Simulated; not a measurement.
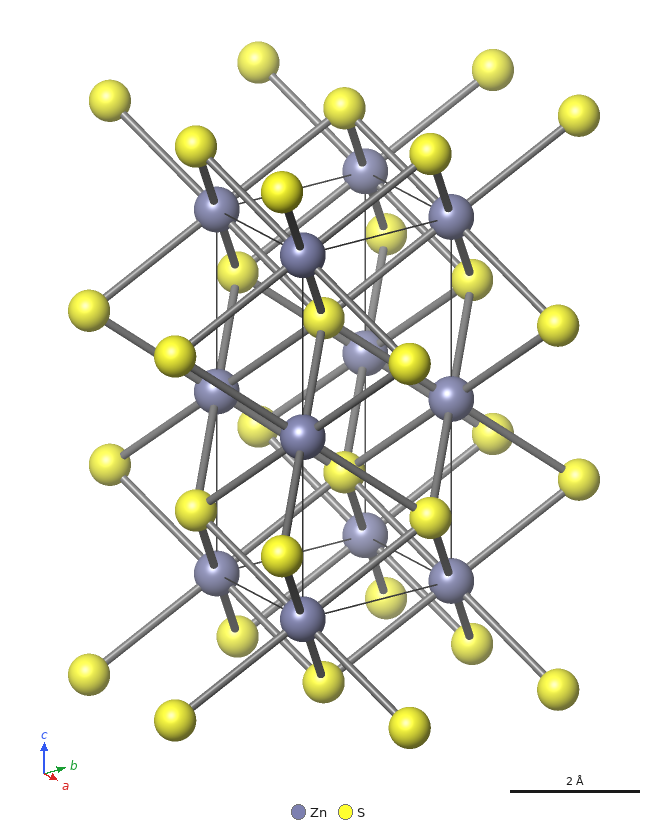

This ball-and-stick model is shown slightly off an axis. Atoms at the boundary of the conventional unit cell (the box) are drawn once for each face, edge or corner they touch. Atoms just outside the outline that bond to atoms inside are added.

ZnS, nickel arsenide (NiAs) type, space group P6_3/mmc (No. 194), a = 3.688 Å, b = 3.688 Å, c = 5.782 Å, α = 90.00°, β = 90.00°, γ = 120.00°. The initial geometry was a structure type filled with these elements by a generator (whether the compound takes this form wasn't checked). The cell was then strained or its atoms displaced on purpose. A calculation with the program used it as input.

This one geometry was computed with an electronic-structure code (DFT, plane waves, PAW) at three levels of theory: HSE06, r2SCAN and PBE. It was relaxed with r2SCAN and then strained.

**Which level gives the highest pressure at this volume, and what does that say about its equilibrium volume?**

Highest: PBE (-0.9 GPa), which points to the largest equilibrium volume. Lowest, with the smallest volume: r2SCAN (-3.2 GPa). Levels within 0.5 GPa of each other can't be told apart.

**How does the band gap change with the level of theory?**

PBE: a gap of 0.62 eV, indirect; r2SCAN: a gap of 1.07 eV, indirect; HSE06: a gap of 1.72 eV, indirect.

**Collect the results in a table.**

| level | cutoff (eV) | k-mesh of the run's cell | gap (eV) | pressure (GPa) |
| --- | --- | --- | --- | --- |
| HSE06 | 420 | 6×6×4 | 1.72 | -2.4 |
| r2SCAN | 500 | 12×12×4 | 1.07 | -3.2 |
| PBE | 420 | 12×12×4 | 0.62 | -0.9 |

Gaps are taken on the k-mesh, the band path or extra points of each run.

Wall times with 4 atoms in the input: PBE single point, 1 s; r2SCAN single point, 2.3 s; HSE06 single point, 38 s. They ran on 4 threads (processor not recorded). Launch command: `dft run input.yaml --threads 4 --pin off --max-ram 3686MiB --backend cpu --events-out ev --progress --plain --runs-dir out`. This isn't a like-for-like benchmark. The program was a development build.
